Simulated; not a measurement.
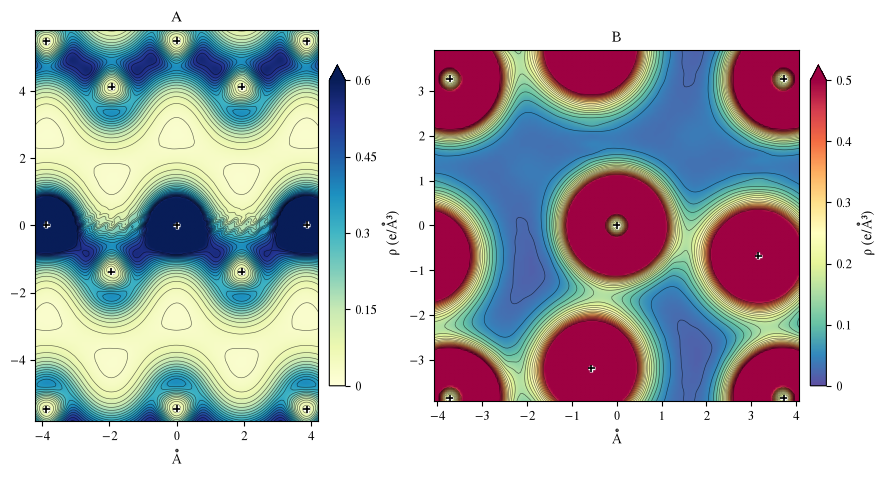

The valence electron density of 2 systems, each on a plane through atoms (crosses mark nuclei in the plane).

Method: DFT PBEsol, scalar-relativistic, plane waves, PAW.

System 1: Si13Ge3, the (101̄) plane of the conventional cell. Space group Cm; a generated structure, not necessarily the stable one.

```cif
data_structure
_symmetry_space_group_name_H-M 'P 1'
_symmetry_Int_Tables_number 1
_cell_length_a 13.4030
_cell_length_b 7.7409
_cell_length_c 7.7387
_cell_angle_alpha 90.000
_cell_angle_beta 125.256
_cell_angle_gamma 90.000
_cell_volume 655.64
loop_
_atom_site_label
_atom_site_type_symbol
_atom_site_fract_x
_atom_site_fract_y
_atom_site_fract_z
_atom_site_occupancy
Ge1 Ge 0.12353 0.00000 0.37652 1
Ge2 Ge 0.62353 0.50000 0.37652 1
Ge3 Ge 0.12504 0.50000 0.37514 1
Ge4 Ge 0.62504 0.00000 0.37514 1
Si1 Si 0.37636 0.25277 0.37640 1
Si2 Si 0.87636 0.75277 0.37640 1
Si3 Si 0.37636 0.74723 0.37640 1
Si4 Si 0.87636 0.24723 0.37640 1
Si5 Si 0.37492 0.25012 0.87492 1
Si6 Si 0.87492 0.75012 0.87492 1
Si7 Si 0.37492 0.74988 0.87492 1
Si8 Si 0.87492 0.24988 0.87492 1
Si9 Si 0.12361 0.00000 0.87087 1
Si10 Si 0.62361 0.50000 0.87087 1
Si11 Si 0.12506 0.50000 0.87494 1
Si12 Si 0.62506 0.00000 0.87494 1
Si13 Si 0.49728 0.24994 0.24724 1
Si14 Si 0.99728 0.74994 0.24724 1
Si15 Si 0.49728 0.75006 0.24724 1
Si16 Si 0.99728 0.25006 0.24724 1
Ge5 Ge 0.25145 0.00000 0.24840 1
Ge6 Ge 0.75145 0.50000 0.24840 1
Si17 Si 0.25130 0.50000 0.24847 1
Si18 Si 0.75130 0.00000 0.24847 1
Si19 Si 0.25134 0.00000 0.75420 1
Si20 Si 0.75134 0.50000 0.75420 1
Si21 Si 0.25130 0.50000 0.75410 1
Si22 Si 0.75130 0.00000 0.75410 1
Si23 Si 0.00013 0.75001 0.75012 1
Si24 Si 0.50013 0.25001 0.75012 1
Si25 Si 0.00013 0.24999 0.75012 1
Si26 Si 0.50013 0.74999 0.75012 1
```

System 2: BaZrSe3, the (010) plane of the conventional cell. Space group Pnma; a generated structure, not necessarily the stable one.

```xyz
20
Lattice="7.4505 0.0000 0.0000 0.0000 10.3369 0.0000 0.0000 0.0000 7.1271" Properties=species:S:1:pos:R:3 pbc="T T T"
Ba    0.5450    2.5842    0.1487
Ba    3.1803    7.7527    3.7123
Ba    4.2703    2.5842    3.4148
Ba    6.9055    7.7527    6.9784
Zr    0.0000    0.0000    3.5635
Zr    3.7253    0.0000    0.0000
Zr    3.7253    5.1684    0.0000
Zr    0.0000    5.1684    3.5635
Se    7.4259    2.5842    4.0894
Se    3.7499    7.7527    0.5258
Se    3.7006    2.5842    6.6013
Se    0.0247    7.7527    3.0377
Se    1.4883    9.9453    5.7238
Se    2.2370    0.3916    2.1603
Se    5.2136    5.5600    4.9668
Se    5.9622    4.7769    1.4033
Se    5.9622    0.3916    1.4033
Se    5.2136    9.9453    4.9668
Se    2.2370    4.7769    2.1603
Se    1.4883    5.5600    5.7238
```

Q: Which map belongs to which system?

A: Panel A is system 1, Si13Ge3: the plane holds Ge and Si. Si–Si (2.36 Å): ρ at the midpoint is about 0.56 e/Å³. Panel B is system 2, BaZrSe3: the plane holds Ba and Se. Ba–Se (3.23 Å): the density is about 0.16 e/Å³ at the midpoint.

Of two timed runs behind this (inputs of 16 to 20 atoms), the shorter needed 56 s of wall time and the longer 84 s, on 4 to 8 threads of Arm Neoverse V1. Launch command of the longer: `dft run input.yaml --threads 8 --pin off --max-ram 22528MiB --backend cpu --events-out ev --progress --plain --runs-dir out`. The hosts were shared with other jobs. The program was a development build.
